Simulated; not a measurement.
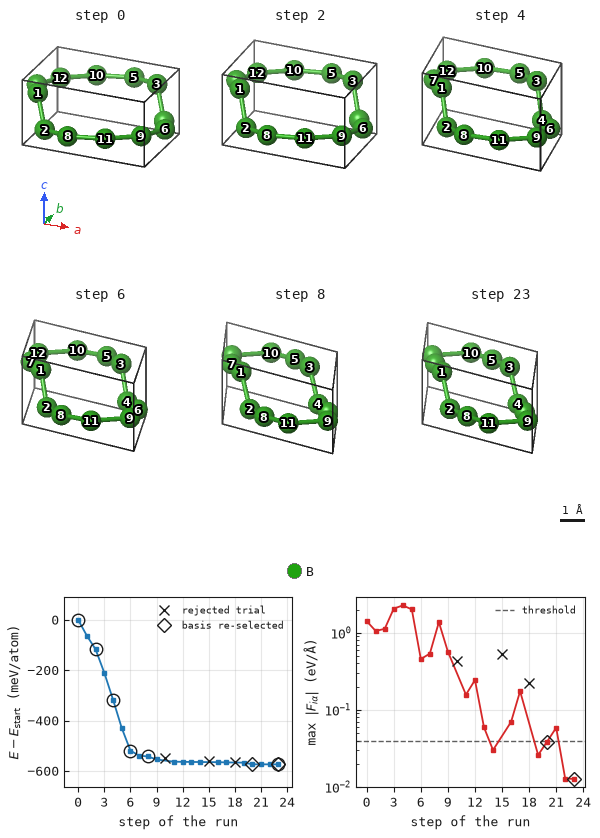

Frames of a relaxation of solid B (a generated structure, set up in Cmcm) (coarse preliminary run), marked on the history of the run. Style: ball-and-stick. Shown: the cell of the calculation, slightly off an axis.

Method: DFT PBE, scalar-relativistic, plane waves, PAW.

Input file:
```yaml
crystal:
  lattice:
    - [3.52872913, -5.82408269, 0.0]
    - [3.52872913, 5.82408269, 0.0]
    - [0.0, 0.0, 2.82799512]
  atoms:
    - { symbol: B, position: [0.08004291, 0.1597022, 0.75] }
    - { symbol: B, position: [0.1597022, 0.08004291, 0.25] }
    - { symbol: B, position: [0.8402978, 0.91995709, 0.75] }
    - { symbol: B, position: [0.91995709, 0.8402978, 0.25] }
    - { symbol: B, position: [0.63418949, 0.98615356, 0.75] }
    - { symbol: B, position: [0.98615356, 0.63418949, 0.25] }
    - { symbol: B, position: [0.01384644, 0.36581051, 0.75] }
    - { symbol: B, position: [0.36581051, 0.01384644, 0.25] }
    - { symbol: B, position: [0.87159838, 0.35869266, 0.25] }
    - { symbol: B, position: [0.35869266, 0.87159838, 0.75] }
    - { symbol: B, position: [0.64130734, 0.12840162, 0.25] }
    - { symbol: B, position: [0.12840162, 0.64130734, 0.75] }
basis:
  ecutwfc: 420
kpoints:
  mp_grid: { grid: [4, 4, 6] }
hamiltonian:
  xc: pbe
scf:
  occupations: { method: gaussian, width: 0.1 }
  lower_state_search: "off"
output:
  forces: true
  stress: true
  eigenvalues: true
relax:
  adjacent_minimum: "off"
  f_tol: 0.04
  max_steps: 70
  cell: { stress_tol: 0.4 }
```

Launched with:
```bash
dft run input.yaml --threads 1 --pin off --max-ram 2560MiB --backend cpu --events-out ev --progress --plain --runs-dir out
```

Q: Describe the path.

A: The energy falls by 574 meV per atom in 18 accepted moves (23 points after the start). Largest force component: 1.4 eV/Å at the start, 0.013 eV/Å at the end. Pressure: 18.33 GPa at the start and 0.01 GPa at the end. The line search rejected the trial steps at points 10, 15, 18 of the run, counted from 0. At 2 points the geometry stayed and the basis and grid were re-selected for the new cell (energy shift of 6.5 meV per atom at most each time). The largest moves relative to the cell, 0.44 Å, are those of 8 atoms (B1, B2, B3, B4 and others). B3 goes along [−1 −1 0]. Cell: a = b 6.810 → 7.472 Å (+9.7 %), c 2.828 → 2.784 Å (−1.6 %), γ 117.6° → 139.5°. Volume −13.2 %. Near-neighbour distances that change, for instance: B10–B11 2.376 → 1.720 Å, B1–B3 1.692 → 2.118 Å, B10–B12 1.625 → 1.748 Å, B5–B11 1.702 → 1.796 Å. Among the angles between lasting bonds that change: B7–B12–B10 145.7° → 104.2°, B1–B7–B12 141.5° → 174.1°, B9–B7–B12 89.8° → 59.3°. The space group stays Cmcm (No. 63). Energy changes below include the shifts from bases selected anew. From step 0 to 2: B atoms move most (0.12 Å), volume +11.1 %, energy −117 meV per atom. From step 2 to 4: B atoms move most (0.20 Å), volume −1.1 %, energy −199 meV per atom. From step 4 to 6: B atoms move most (0.14 Å), volume −14.2 %, energy −202 meV per atom. From step 6 to 8: B atoms move most (0.21 Å), volume −7.0 %, energy −23.4 meV per atom. From step 8 to 23: B atoms move most (0.15 Å), volume −0.9 %, energy −31.3 meV per atom.

```json
{"step": "0", "E − E(0), meV/atom": "0.00", "largest force component, eV/Å": "1.4179", "pressure, GPa": "18.33", "volume, Å³/atom": "9.687", "note": ""}
{"step": "1", "E − E(0), meV/atom": "-63.16", "largest force component, eV/Å": "1.0568", "pressure, GPa": "7.59", "volume, Å³/atom": "10.245", "note": ""}
{"step": "2", "E − E(0), meV/atom": "-117.31", "largest force component, eV/Å": "1.1276", "pressure, GPa": "-2.09", "volume, Å³/atom": "10.763", "note": ""}
{"step": "3", "E − E(0), meV/atom": "-210.25", "largest force component, eV/Å": "2.0629", "pressure, GPa": "-12.14", "volume, Å³/atom": "11.015", "note": ""}
{"step": "4", "E − E(0), meV/atom": "-316.53", "largest force component, eV/Å": "2.2690", "pressure, GPa": "-14.02", "volume, Å³/atom": "10.641", "note": ""}
{"step": "5", "E − E(0), meV/atom": "-429.23", "largest force component, eV/Å": "2.0159", "pressure, GPa": "-9.71", "volume, Å³/atom": "9.882", "note": ""}
{"step": "6", "E − E(0), meV/atom": "-519.02", "largest force component, eV/Å": "0.4567", "pressure, GPa": "-2.43", "volume, Å³/atom": "9.126", "note": ""}
{"step": "7", "E − E(0), meV/atom": "-539.07", "largest force component, eV/Å": "0.5377", "pressure, GPa": "-0.76", "volume, Å³/atom": "8.865", "note": ""}
{"step": "8", "E − E(0), meV/atom": "-542.37", "largest force component, eV/Å": "1.3754", "pressure, GPa": "-0.53", "volume, Å³/atom": "8.486", "note": ""}
{"step": "9", "E − E(0), meV/atom": "-554.39", "largest force component, eV/Å": "0.5694", "pressure, GPa": "0.01", "volume, Å³/atom": "8.718", "note": ""}
{"step": "10", "E − E(0), meV/atom": "-548.21", "largest force component, eV/Å": "0.4273", "pressure, GPa": "0.81", "volume, Å³/atom": "8.611", "note": "rejected"}
{"step": "11", "E − E(0), meV/atom": "-563.20", "largest force component, eV/Å": "0.1575", "pressure, GPa": "-0.26", "volume, Å³/atom": "8.627", "note": ""}
{"step": "12", "E − E(0), meV/atom": "-563.71", "largest force component, eV/Å": "0.2438", "pressure, GPa": "1.88", "volume, Å³/atom": "8.513", "note": ""}
{"step": "13", "E − E(0), meV/atom": "-564.23", "largest force component, eV/Å": "0.0593", "pressure, GPa": "-0.07", "volume, Å³/atom": "8.608", "note": ""}
{"step": "14", "E − E(0), meV/atom": "-564.44", "largest force component, eV/Å": "0.0301", "pressure, GPa": "-0.06", "volume, Å³/atom": "8.597", "note": ""}
{"step": "15", "E − E(0), meV/atom": "-562.14", "largest force component, eV/Å": "0.5338", "pressure, GPa": "0.02", "volume, Å³/atom": "8.431", "note": "rejected"}
{"step": "16", "E − E(0), meV/atom": "-565.05", "largest force component, eV/Å": "0.0698", "pressure, GPa": "-0.03", "volume, Å³/atom": "8.557", "note": ""}
{"step": "17", "E − E(0), meV/atom": "-565.87", "largest force component, eV/Å": "0.1746", "pressure, GPa": "0.00", "volume, Å³/atom": "8.496", "note": ""}
{"step": "18", "E − E(0), meV/atom": "-565.68", "largest force component, eV/Å": "0.2260", "pressure, GPa": "0.59", "volume, Å³/atom": "8.287", "note": "rejected"}
{"step": "19", "E − E(0), meV/atom": "-566.95", "largest force component, eV/Å": "0.0260", "pressure, GPa": "0.06", "volume, Å³/atom": "8.408", "note": ""}
{"step": "20", "E − E(0), meV/atom": "-573.45", "largest force component, eV/Å": "0.0389", "pressure, GPa": "0.67", "volume, Å³/atom": "8.408", "note": "same geometry, new basis"}
{"step": "21", "E − E(0), meV/atom": "-573.60", "largest force component, eV/Å": "0.0586", "pressure, GPa": "-0.35", "volume, Å³/atom": "8.409", "note": ""}
{"step": "22", "E − E(0), meV/atom": "-573.66", "largest force component, eV/Å": "0.0128", "pressure, GPa": "0.01", "volume, Å³/atom": "8.406", "note": ""}
{"step": "23", "E − E(0), meV/atom": "-573.68", "largest force component, eV/Å": "0.0127", "pressure, GPa": "0.01", "volume, Å³/atom": "8.406", "note": "same geometry, new basis"}
```

Limits of the set-up: the k-point mesh may be coarse for a cell with partly filled bands.

Cost: the PBE cell relaxation behind this (12 atoms in its input) took 2.8 min (wall time) on one thread of Arm Neoverse V1, with a peak memory of 0.38 GiB. The host was shared, so the time is rough. The program was a development build.
